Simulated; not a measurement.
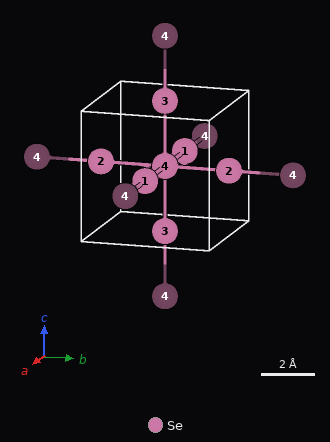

Figure 1. The input geometry (ball-and-stick view of the cell of the calculation, seen slightly off an axis; neighbours outside the cell are drawn fainter; atoms are numbered from 1 in the order of the input). An atom can appear more than once, as a periodic image.

## Band-structure calculation of Se

System: Se (Pm-3m, 4 atoms in the cell).
Method: DFT PBE, scalar-relativistic, plane waves, PAW, no spin polarisation.

The structure was made by a generator, so it may or may not be a known phase. Figures and captions count atoms from 1; the log counts them from 0 in places.

### Log
```
scf.n_extra_bands = 10 over 32 filled bands (N_el = 64.0): the run solves 42 bands
Engine: dft, aarch64-unknown-linux-gnu
Pseudopotentials: kind: paw
Pseudopotential: Se, paw, valence charge 16, recommended cutoff 420 eV (normal), Se.paw
Functional definition: PBE
  parameter kappa = 0.804
  parameter beta = 0.06672455060314922
  exchange = pbe_x(kappa = kappa, mu = beta*pi^2/3)
  correlation = pbe_c(beta = beta)
Crystal: 4 atoms, lattice volume = 135.589 Å³
Basis set: ecut = 420 eV, 2601 PW (Γ), exchange–correlation on 72×72×72 points (8 copies of the dense FFT grid, shifted against one another)
Bands: 42, of which v1, the nominal top of the filled ones, is band 32 counted from 1 (31 counted from 0)
Symmetry: 48 space group operations
Space group: Pm-3m (ITA 221), of the structure as read, at distance tolerance 5.1e-5 Å
k-points: 56 of 1000
Non-local potential: Se, projectors of the file, l = 0: 2, l = 1: 2, l = 2: 3, l = 3: 1
PAW form: soft (Blöchl's): semilocal exchange-correlation on the pseudo side does not see the compensation charge
PAW one-centre angular grid: Se, 590 points (default); XC on 64 Gauss nodes
Initial density: superposition of atomic densities (neutral atoms: chi_scale 0, normalization atom), corrected by the library's trained network
Initial wavefunctions: pseudopotential atomic-orbital guess
Functional: x = pbe(κ = 0.804, μ = 0.2195149727645171), c = pbe(β = 0.06672455060314922)
SCF iter   1: F=—  HF=-21873.301288 eV  |F-HF|=—  |Δ(HF+E_count)|=         —  Δρ=3.46e-3  dr2=1.41e-2  ethr=1.77e-3  ⟨swp⟩=5.5  Hψ=9140  notcnv=0  defer=43
preconditioner: auto → LDOS  [metal: Δε(μ)=0.009 eV  Ē_g=11.358 eV  σ=0.100 eV  W_gap=0.05  n_scr=26 (ndim 8)  ℏωp=15.6 eV  f_vac=0.264  D(μ)=5.59/eV (n_scr^D=32)  β→1.0]
SCF iter   2: F=—  HF=-21873.302571 eV  |F-HF|=—  |Δ(HF+E_count)|=   1.28e-3  Δρ=8.87e-4  dr2=1.52e-3  ethr=2.20e-5  ⟨swp⟩=2.0  Hψ=3757  notcnv=0  defer=141
SCF iter   3: F=—  HF=-21873.302294 eV  |F-HF|=—  |Δ(HF+E_count)|=   2.77e-4  Δρ=3.24e-4  dr2=1.39e-4  ethr=2.37e-6  ⟨swp⟩=2.0  Hψ=4005  notcnv=0  defer=141
SCF iter   4: F=—  HF=-21873.302324 eV  |F-HF|=—  |Δ(HF+E_count)|=   2.96e-5  Δρ=1.66e-4  dr2=4.35e-5  ethr=2.17e-7  ⟨swp⟩=2.0  Hψ=3999  notcnv=0  defer=141
SCF iter   5: F=—  HF=-21873.302177 eV  |F-HF|=—  |Δ(HF+E_count)|=   1.47e-4  Δρ=3.61e-5  dr2=2.49e-6  ethr=6.79e-8  ⟨swp⟩=2.0  Hψ=4010  notcnv=0  defer=141
SCF iter   6: F=-21873.302177 eV  HF=-21873.302177 eV  |F-HF|=3.86e-8  |Δ(HF+E_count)|=   1.94e-7  Δρ=6.26e-6  dr2=6.98e-8  ethr=1.56e-10  ⟨swp⟩=12.1  Hψ=17402  notcnv=0
SCF 1 converged in 6 iterations: F = -21873.302177 eV  dr2 = 6.98e-8
  greatest PAW one-centre occupation: 1.000 electrons in one spin orbital (limit 2), on the Se atom at site 3 (counted from 0), in its partial waves of l = 2
NSCF: frozen V_eff on 86 k-points
NSCF: frozen V_eff on 84 k-points
SCF converged after 6 iterations
Free energy (F): -21873.302177 eV
Harris-Foulkes:  -21873.302177 eV  (|F-HF|=3.86e-8)
Internal energy: -21873.273885 eV  (E = F + TS)
E sigma→0 (E₀):  -21873.288031 eV
Entropy (-TS):   -0.028292 eV (-7.073 meV/atom)
Fermi energy:    3.799373 eV
--- Per-component energies (eV) ---
  E_band       = -1804.814407
  E_kinetic    = 465.686795
  E_local      = -12362.535630  (includes V_loc(G=0)·N_el)
  E_nonlocal   = -2376.648414
  E_hartree    = 5993.277118
  E_xc         = -411.670533
  E_vxc        = -385.709240  (∫ρ·V_xc dr)
  E_paw        = -7649.128413  (= ΣΔE_a)
  E_vpaw       = 867.811955  (= ΣTr[D̂ρ^β])
  E_aug_tail   = -0.002310  (compensation charges beyond the density's cutoff)
  E_ewald      = -5532.252498
  E_smearing   = -0.028292  (= −TS)
  E_closure    = -0.000000  (closes the sum)
  Σ components = -21873.302177   (vs F -21873.302177, Δ=0.00e0)
--- Forces (eV/Å), atoms counted from 1 ---
  atom   1  Se     0.00000000     0.00000000     0.00000000
  atom   2  Se     0.00000000    -0.00000000     0.00000000
  atom   3  Se     0.00000000    -0.00000000     0.00000000
  atom   4  Se     0.00000000     0.00000000    -0.00000000
  max |Σ_I F_I| component: 1.97e-29 eV/Å
--- Stress (GPa, compression-positive) ---
        0.047055      -0.000000       0.000000
        0.000000       0.047055      -0.000000
        0.000000      -0.000000       0.047055
  P = ⅓ Tr σ = 0.0471 GPa (0.471 kbar)
--- Band table (eV; the first three rows and the last of 56) ---
  k-point 0: bands = ["-45.3077", "-45.3077", "-45.3022", "-45.3022", "-45.3022", "-43.6554", "-43.6529", "-43.6529", "-43.5982", "-43.5982", "-43.5982", "-43.5967", "-43.5967", "-43.5967", "-43.4399", "-43.4399", "-43.4399", "-43.4396", "-43.4396", "-43.4389", "-11.8656", "-7.7923", "-7.7923", "-5.8667", "-2.4302", "-2.4302", "-2.4302", "3.4466", "3.4466", "3.4466", "3.4472", "3.4472", "3.4472", "8.8019", "9.3460", "9.3460", "9.3460", "9.6120", "9.6120", "9.6120", "11.2453", "11.2453"]
  k-point 1: bands = ["-45.3077", "-45.3076", "-45.3022", "-45.3022", "-45.3022", "-43.6554", "-43.6530", "-43.6529", "-43.5982", "-43.5982", "-43.5982", "-43.5968", "-43.5968", "-43.5967", "-43.4399", "-43.4399", "-43.4399", "-43.4396", "-43.4396", "-43.4389", "-11.8402", "-7.8594", "-7.7911", "-5.9730", "-2.4178", "-2.4178", "-2.1317", "3.3653", "3.3653", "3.3967", "3.4146", "3.4497", "3.4497", "8.7840", "8.9430", "9.3198", "9.3198", "9.6329", "9.8421", "9.8421", "11.2777", "11.4022"]
  k-point 2: bands = ["-45.3077", "-45.3075", "-45.3022", "-45.3021", "-45.3021", "-43.6553", "-43.6533", "-43.6529", "-43.5982", "-43.5981", "-43.5981", "-43.5969", "-43.5969", "-43.5967", "-43.4399", "-43.4399", "-43.4399", "-43.4396", "-43.4395", "-43.4389", "-11.7703", "-8.0483", "-7.7878", "-6.1742", "-2.3847", "-2.3847", "-1.3671", "3.1638", "3.1638", "3.2731", "3.3332", "3.4568", "3.4568", "7.5221", "9.3055", "9.3069", "9.3069", "9.6901", "10.4146", "10.4146", "11.3573", "11.8505"]
  k-point 55: bands = ["-45.3066", "-45.3066", "-45.3021", "-45.3021", "-45.3021", "-43.6545", "-43.6545", "-43.6545", "-43.5977", "-43.5977", "-43.5977", "-43.5974", "-43.5974", "-43.5974", "-43.4401", "-43.4398", "-43.4398", "-43.4393", "-43.4393", "-43.4393", "-10.6853", "-8.5515", "-8.5515", "-8.5515", "1.2628", "1.2628", "1.2628", "2.3707", "2.3707", "2.3707", "2.6241", "2.6241", "4.2958", "4.6266", "4.6266", "4.6266", "9.1389", "12.8547", "12.8547", "12.8547", "14.0532", "14.0532"]
--- Löwdin populations: 4 sites ---
  site symbol       q [e]
     0     Se     16.0973
     1     Se     16.0973
     2     Se     16.0973
     3     Se     15.5140
  spilling = 0.003032 (of n_electrons = 64.000000)
--- Bader charges: 4 sites ---
  site symbol  charge [e]  shift [e]
     0     Se     -0.0619     0.0001
     1     Se     -0.0619     0.0001
     2     Se     -0.0619     0.0001
     3     Se      0.1856     0.0002
  estimated error of the sums over rays = 8.7e-5 e
```

### File bader_charges.tsv
```
# site	symbol	x_ang	y_ang	z_ang	partial_charge_e	electrons	volume_ang3	relative_density_drop	shared_charge_e	partial_wave_shift_e
# quadrature_error_electrons = 8.7e-5
0	Se	0.0000	2.5687	2.5687	-0.06188	34.06188	35.33	-	-0.06188	0.00005
1	Se	2.5687	0.0000	2.5687	-0.06188	34.06188	35.33	-	-0.06188	0.00005
2	Se	2.5687	2.5687	0.0000	-0.06188	34.06188	35.33	-	-0.06188	0.00005
3	Se	2.5687	2.5687	2.5687	0.18565	33.81435	18.14	-	0.18565	0.00016
```

### File populations.tsv
```
# site	symbol	l	j	q
# orbitals = lowdin
# n_electrons = 64.000000
# spilling = 0.003032
0	Se	0_4S	-	1.955851
0	Se	1_4P	-	4.141534
0	Se	2_3D	-	9.999930
1	Se	0_4S	-	1.955851
1	Se	1_4P	-	4.141534
1	Se	2_3D	-	9.999930
2	Se	0_4S	-	1.955851
2	Se	1_4P	-	4.141534
2	Se	2_3D	-	9.999930
3	Se	0_4S	-	1.859043
3	Se	1_4P	-	3.655107
3	Se	2_3D	-	9.999845
```

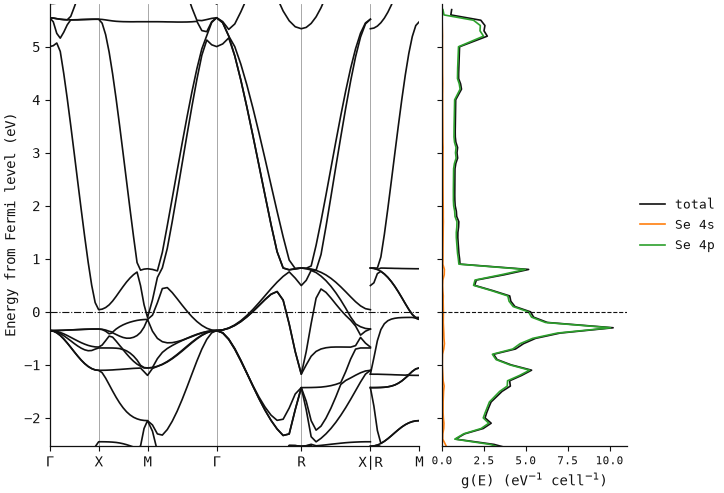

Figure 2. Band structure along Γ–X–M–Γ–R–X|R–M and density of states (projected on Löwdin-orthogonalised atomic shells), with energies from the Fermi level. Bands cross the Fermi level: a metal at this level of theory.

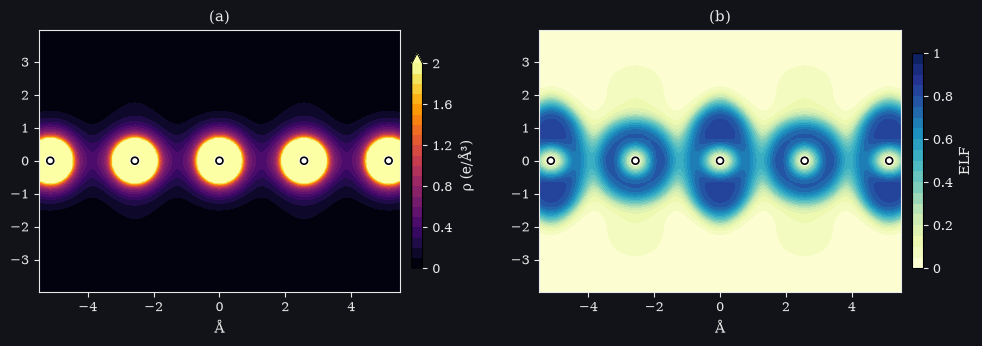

Figure 3. (a) valence electron density; (b) ELF on the (011) plane of the conventional cell. Circles mark the nuclei in the plane (Se). The section cuts through Se sites. Se–Se (2.57 Å): the density is about 0.44 e/Å³ at the midpoint; the ELF peaks at about 0.75 between the atoms. The density dies away to nearly zero in the voids. The plotted fields are those of the smooth pseudo-waves, so they aren't physical inside the PAW spheres.

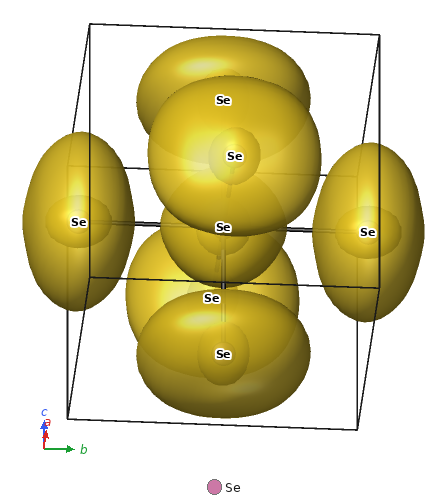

Figure 4. Isosurface of the electron localisation function at 0.6 (yellow), seen at an oblique angle. Only the valence region is drawn (cores and ρ < 0.01 e/Å³ removed). Sticks mark near contacts. The outline is the cell set on symmetry axes. Along the contacts the grid gives the following. Se–Se (2.57 Å): the ELF peaks at about 0.75 between the atoms.

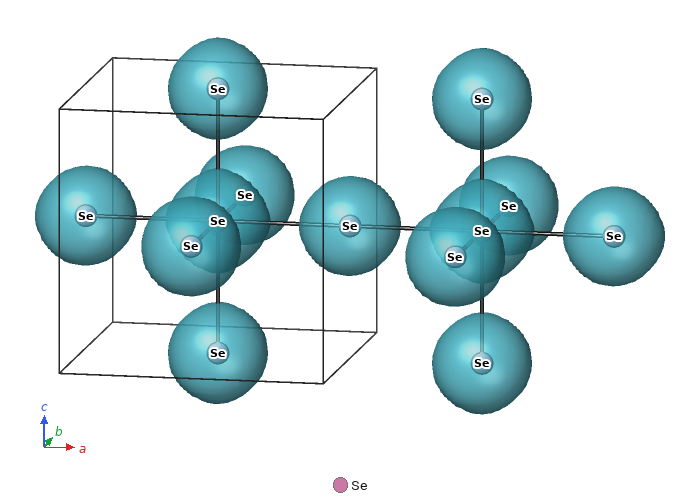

Figure 5. Isosurface of the valence electron density at 0.6 e/Å³ (cyan), seen slightly off an axis. Sticks mark near contacts. The outline is the cell set on symmetry axes. At this value the density breaks into separate islands; it holds about 75 % of the electrons treated as valence. It is pinched off along the Se–Se (2.57 Å) contacts. On the grid the lowest density along these lines, outside the cores, is 0.44 e/Å³ (Se–Se, 2.57 Å).

The run was set up as follows.

### The input
```yaml
crystal:
  lattice:
    - [5.1373800813, 0.0, 0.0]
    - [0.0, 5.1373800813, 0.0]
    - [0.0, 0.0, 5.1373800813]
  atoms:
    - { symbol: Se, position: [0.0, 0.5, 0.5] }
    - { symbol: Se, position: [0.5, 0.0, 0.5] }
    - { symbol: Se, position: [0.5, 0.5, 0.0] }
    - { symbol: Se, position: [0.5, 0.5, 0.5] }
basis:
  ecutwfc: 420
kpoints:
  mp_grid: { grid: [10, 10, 10] }
  band_path:
    path:
      - [[0.0, 0.0, 0.0], [0.0, 0.5, 0.0], [0.5, 0.5, 0.0], [0.0, 0.0, 0.0], [0.5, 0.5, 0.5], [0.0, 0.5, 0.0]]
      - [[0.5, 0.5, 0.5], [0.5, 0.5, 0.0]]
    npoints: 14
hamiltonian:
  xc: pbe
scf:
  occupations: { method: gaussian, width: 0.1 }
  n_extra_bands: 10
output:
  forces: true
  stress: true
  eigenvalues: true
  populations: true
  dos: { projected: true, de: 0.02, nscf_kmesh: { grid: [12, 12, 12] } }
  bader: true
  write_density: true
  write_potential: true
  elf: true
  volumetric_format: npy
```

Command:
```bash
dft run input.yaml --threads 1 --pin off --max-ram 2560MiB --backend cpu --events-out ev --progress --plain --runs-dir out
```

### Results in brief

```csv
quantity,value
outcome,converged
space group (tolerance 0.01 Å),Pm-3m (221)
electrons treated,64
free energy,−21873.3022 eV
Fermi energy,3.799 eV
gap on the k-point mesh,none (metallic)
pressure,0.05 GPa
largest force (length of the vector),under 0.001 eV/Å
hardware,"1 thread of Arm Neoverse N1, 60 GiB of memory available, shared host"
wall time,2.2 min
peak memory,0.56 GiB
```
